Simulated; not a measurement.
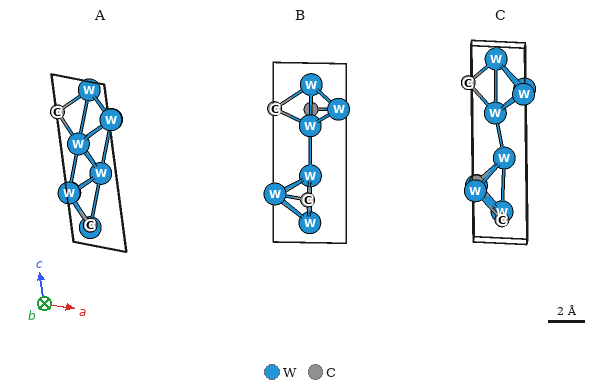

3 geometries from one relaxation of solid W$_{3}$C$_{2}$ (a generated structure, set up in P1) (coarse preliminary run), in shuffled order. The picture is a ball-and-stick view of the cell of the calculation, reduced to other axes, seen along the b axis. Lengths and directions refer to the drawn axes.

These are results of DFT PBE, scalar-relativistic, plane waves, PAW, not measurements. Set-up: plane-wave cutoff 420 eV; k-point mesh 6 × 6 × 2; occupations gaussian; smearing width 0.2 eV; no spin polarisation; cell and atoms relaxed; force threshold 0.025 eV/Å; at most 60 steps.

**Put them in the order of the run, from the start to the converged end.**

B, C, A. They are steps 0, 9, 25, at +2015 meV per atom, +555 meV per atom relative to the last. The energy falls by 2015 meV per atom in 23 accepted moves (25 points after the start). Largest force component: 22 eV/Å at the start, 0.016 eV/Å at the end. The pressure goes from 7.01 to −0.09 GPa. The line search rejected the trial step at point 23 of the run, counted from 0. At 1 point the geometry stayed and the basis and grid were re-selected for the new cell (energy shift of 0.8 meV per atom at most each time). The atom that moves furthest relative to the cell is a C atom (1.41 Å along [−1 2 −1]). By element the largest moves are C 1.41 Å, W 1.35 Å. The volume changes by −30.6 %, with a 4.093 → 3.014 Å (−26.4 %), b 4.101 → 4.327 Å (+5.5 %), c 10.054 → 9.463 Å (−5.9 %), α 90.5° → 90.0°, β 91.1° → 108.5°, γ 90.9° → 90.0°. Among the contacts that change: C–W 5.700 → 2.164 Å, C–W 5.644 → 2.157 Å, W–W 6.289 → 2.989 Å, W–W 6.039 → 2.976 Å. New near contacts form, among them: C–W (4.03 → 2.15 Å), C–W (4.13 → 2.16 Å), C–W (5.64 → 2.16 Å), C–W (5.70 → 2.16 Å). Near contacts open, among them: C–W (2.23 → 3.65 Å), C–W (2.37 → 3.65 Å). Among the angles between lasting bonds that change: W–C–W 167.3° → 88.7°, W–C–W 162.3° → 88.7°, W–W–W 116.0° → 179.6°. Within 0.06 Å the space group is P1 at the start and Immm at the end; at a tighter tolerance it can be lower. Cost: 5.8 min on 1 thread of AMD EPYC 9R45 96-Core Processor (Zen 5) (shared host), peak memory 0.75 GiB.
